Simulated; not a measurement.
Consider TaN.

Input

```
crystal:
  lattice:
    - [0.0, 2.3665051011, 2.3665051011]
    - [2.3665051011, 0.0, 2.3665051011]
    - [4.7330102022, 4.7330102022, 0.0]
  atoms:
    - { symbol: Ta, position: [0.0, 0.0, 0.0], spin: 2.0 }
    - { symbol: "N", position: [0.25, 0.25, 0.125] }
    - { symbol: Ta, position: [0.0, 0.0, 0.5], spin: -2.0 }
    - { symbol: "N", position: [0.25, 0.25, 0.625] }
basis:
  ecutwfc: 500
  ecutrho_ratio: 4
kpoints:
  mp_grid: { grid: [12, 12, 6] }
hamiltonian:
  xc: r2scan
scf:
  occupations: { method: gaussian, width: 0.05 }
output:
  forces: true
  stress: true
  eigenvalues: true
  populations: true
  write_density: true
  write_potential: true
  elf: true
  volumetric_format: npy
magnetization:
  spin_polarized: true
```

Command:

```sh
dft run input.yaml --threads 2 --pin off --max-ram 2662MiB --backend cpu --events-out ev --progress --plain --runs-dir out
```

Space group F-43m (the run itself found R3m); started from the zincblende prototype, which need not be the ambient phase; the program warned that a starting moment wasn't kept; spin-polarised, but the moments vanished.

Method: DFT r2SCAN, scalar-relativistic, plane waves, PAW.

What can the converged valence pseudo-density and electron localisation function tell about the bonding?

Answer. Ta–N (2.05 Å): ρ is about 0.82 e/Å³ halfway; the ELF peaks at about 0.80 in the valence shell of N, 0.6 Å from its nucleus, and drops to about 0.25 between the two atoms; no localised pair shows between them.

Does the calculation give a band gap?

Answer. It has no gap at the Fermi level in this calculation; for some compounds with open d or f shells that is a failure of the functional, or of the magnetic order tried, and not a property.

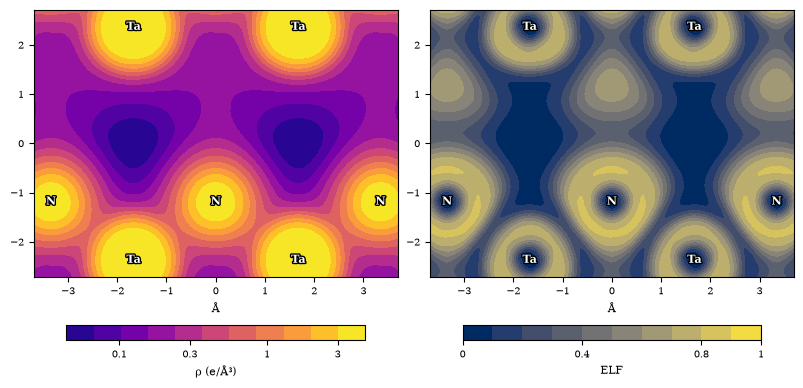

Computed valence pseudo-density and electron localisation function on the (11̄0) plane of the calculation cell, in this order. 

The density is the valence pseudo-density of a PAW calculation; it isn't the true density close to the nuclei.

Run time: the r2SCAN single point behind this (4 atoms in its input) took 62 s (wall time) on 2 threads of Arm Neoverse V2, with a peak memory of 0.73 GiB. The host was shared with other jobs. The program was a development build.
